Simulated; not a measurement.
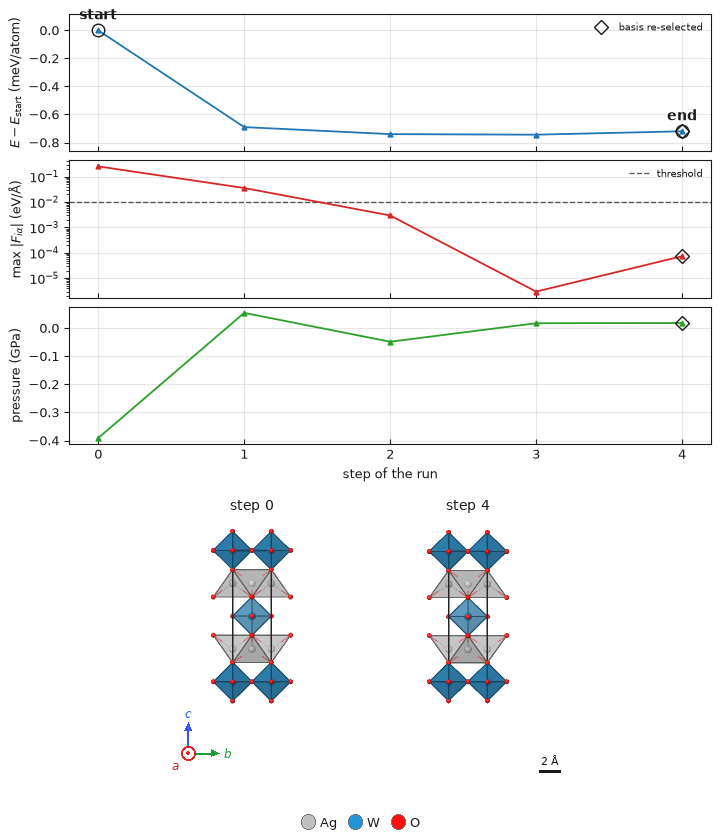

First and last geometry of a relaxation of a crystal of Ag$_{2}$WO$_{4}$ (built on the Li2VF4-139 type type), with the history of the run. The picture is a polyhedral view of the conventional cell (2 times the calculation's cell), seen along the a axis. Lengths and directions refer to the drawn axes.

Theory: DFT, r2SCAN+rVV10, plane waves, PAW. Settings: plane-wave cutoff 500 eV; k-point mesh 8 × 8 × 8; occupations fermi dirac; smearing width 0.03 eV; no spin polarisation; cell and atoms relaxed; force threshold 0.01 eV/Å; at most 120 steps.

**Read the history and describe the run.**

It converged. No atom moves by more than 0.005 Å relative to the cell. The drawn cell changes as follows: a = b 3.848 → 3.857 Å (+0.2 %), c 13.078 → 12.979 Å (−0.8 %); the volume changes by −0.3 %. Among the contacts that change: O–W 1.909 → 1.897 Å, Ag–Ag 2.721 → 2.727 Å, O–W 1.924 → 1.928 Å. The space group stays I4/mmm (No. 139). The energy falls by 0.7 meV per atom in 3 accepted moves (4 points after the start). The largest force component goes from 0.25 to under 0.0001 eV/Å. Pressure: −0.39 GPa at the start and 0.02 GPa at the end. The SCF was repeated once at an unchanged geometry on a basis and grid sized afresh for the cell, which shifted the energy by less than 0.05 meV per atom at most. Cost: 45 s on 4 threads of Arm Neoverse V1, on a shared host, peak memory 0.87 GiB.
